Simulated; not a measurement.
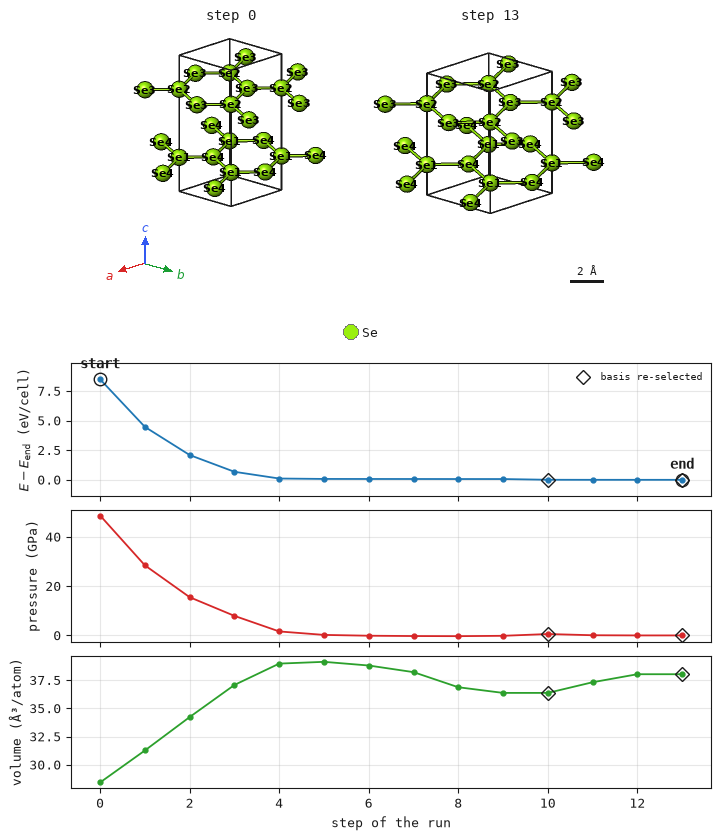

First and last geometry of a relaxation of solid Se (built on the graphite_194 type) (coarse preliminary run), with the history of the run. The picture is a ball-and-stick view of the cell of the calculation, seen from a free direction.

Case: graphite type (P6_3/mmc, No. 194).

The calculation used DFT PBE, scalar-relativistic, plane waves, PAW.

Input file:
```yaml
crystal:
  lattice:
    - [3.6397805508, 0.0, 0.0]
    - [-1.8198902754, 3.1521424212, 0.0]
    - [0.0, 0.0, 9.9132234514]
  atoms:
    - { symbol: Se, position: [0.0, 0.0, 0.25] }
    - { symbol: Se, position: [0.0, 0.0, 0.75] }
    - { symbol: Se, position: [0.3333333333, 0.6666666667, 0.75] }
    - { symbol: Se, position: [0.6666666667, 0.3333333333, 0.25] }
basis:
  ecutwfc: 420
kpoints:
  mp_grid: { grid: [6, 6, 2] }
hamiltonian:
  xc: pbe
scf:
  occupations: { method: gaussian, width: 0.1 }
  lower_state_search: "off"
output:
  forces: true
  stress: true
  eigenvalues: true
relax:
  adjacent_minimum: "off"
  f_tol: 0.04
  max_steps: 70
  cell: { stress_tol: 0.4 }
```

### Did the run converge, and what did it change?

It converged. After 11 accepted moves (13 points after the start) the energy has fallen by 8.492 eV per cell of the calculation. All forces vanish by symmetry, so only the cell relaxes. The pressure goes from 48.65 to 0.00 GPa. The SCF was repeated twice at an unchanged geometry on a basis and grid sized afresh for the cell, which shifted the energy by 61.3 meV per cell of the calculation at most. The atoms keep their places relative to the cell (all moves are under 0.005 Å). The volume changes by +33.8 %, with a = b 3.640 → 4.450 Å (+22.3 %), c 9.913 → 8.872 Å (−10.5 %). Near-neighbour distances that change, for instance: Se1–Se4 2.101 → 2.569 Å. The space group stays P6_3/mmc (No. 194). The run took about 90 core-seconds on a shared host.

| step | E − E(0), meV/atom | pressure, GPa | volume, Å³/atom | note |
| --- | --- | --- | --- | --- |
| 0 | 0.00 | 48.65 | 28.434 |  |
| 1 | -1004.65 | 28.44 | 31.270 |  |
| 2 | -1599.21 | 15.51 | 34.233 |  |
| 3 | -1953.34 | 7.94 | 37.081 |  |
| 4 | -2095.35 | 1.62 | 38.974 |  |
| 5 | -2104.14 | 0.21 | 39.131 |  |
| 6 | -2104.91 | -0.12 | 38.804 |  |
| 7 | -2105.41 | -0.25 | 38.217 |  |
| 8 | -2106.07 | -0.30 | 36.877 |  |
| 9 | -2106.31 | -0.16 | 36.375 |  |
| 10 | -2121.63 | 0.57 | 36.375 | same geometry, new basis |
| 11 | -2122.77 | 0.07 | 37.321 |  |
| 12 | -2122.87 | 0.00 | 38.032 |  |
| 13 | -2122.92 | 0.00 | 38.032 | same geometry, new basis |
